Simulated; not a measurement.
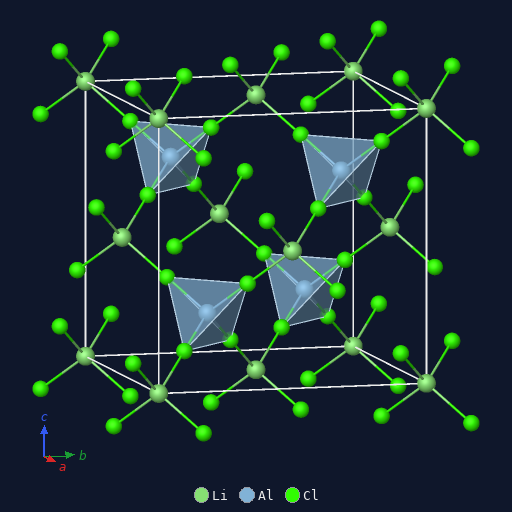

System: LiAlCl₄, space group F-43m (No. 216) (cell built by us, not taken from a database). The picture shows the conventional cell.

Structure:
```yaml
crystal:
  lattice:
    - [0.00000, 5.25845, 5.25845]
    - [5.25845, 0.00000, 5.25845]
    - [5.25845, 5.25845, 0.00000]
  atoms:
    - { symbol: Li, position: [0.00000, 0.00000, 0.00000] }
    - { symbol: Al, position: [0.25000, 0.25000, 0.25000] }
    - { symbol: Cl, position: [0.13169, 0.13169, 0.13169] }
    - { symbol: Cl, position: [0.13169, 0.13169, 0.60493] }
    - { symbol: Cl, position: [0.13169, 0.60493, 0.13169] }
    - { symbol: Cl, position: [0.60493, 0.13169, 0.13169] }
```

Computed with an electronic-structure code: harmonic phonon frequencies at the zone centre with atoms at rest in the given cell, without the long-range term of polar modes, the three translations left out, imaginary frequencies are negative; plane waves with PAW datasets, Γ-centred k mesh. Level: PBE, no spin polarisation.

- wave cutoff: 420 eV
- k mesh: 4×4×4
- occupations: fixed
- pressure: 0 GPa
- phonon method: linear response

Describe the result: the zone-centre optical phonon frequencies (the three acoustic modes are left out).

Three modes are imaginary, the softest at 47.5i cm⁻¹, so the structure is dynamically unstable. The highest mode lies at 469.0 cm⁻¹ (without the field of polar modes). The optical modes lie at 47.5i (×3), 85.5 (×2), 108.7 (×3), 270.8 (×3), 355.6, 469.0 (×3) cm⁻¹.

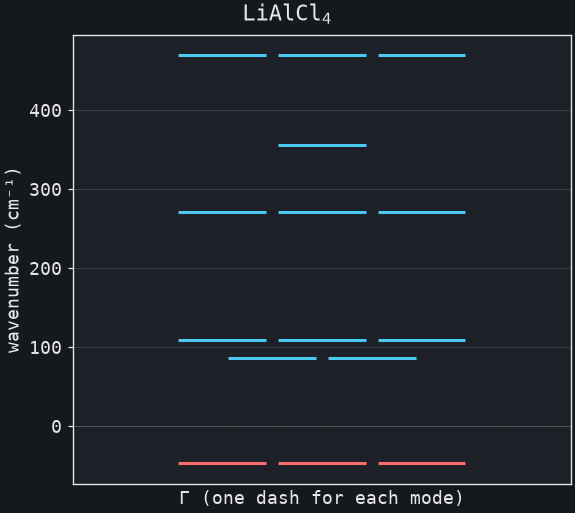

Imaginary frequencies are drawn as negative.

Timing: the PBE phonon run behind this needed 2.1 min of wall time on one thread of Arm Neoverse V1, with a peak memory of 1.1 GiB. The command was `dft run input.yaml --threads 1 --pin off --max-ram 2048MiB --backend cpu --events-out ev --progress --plain --runs-dir out`. The host was shared, and the program was a development build.
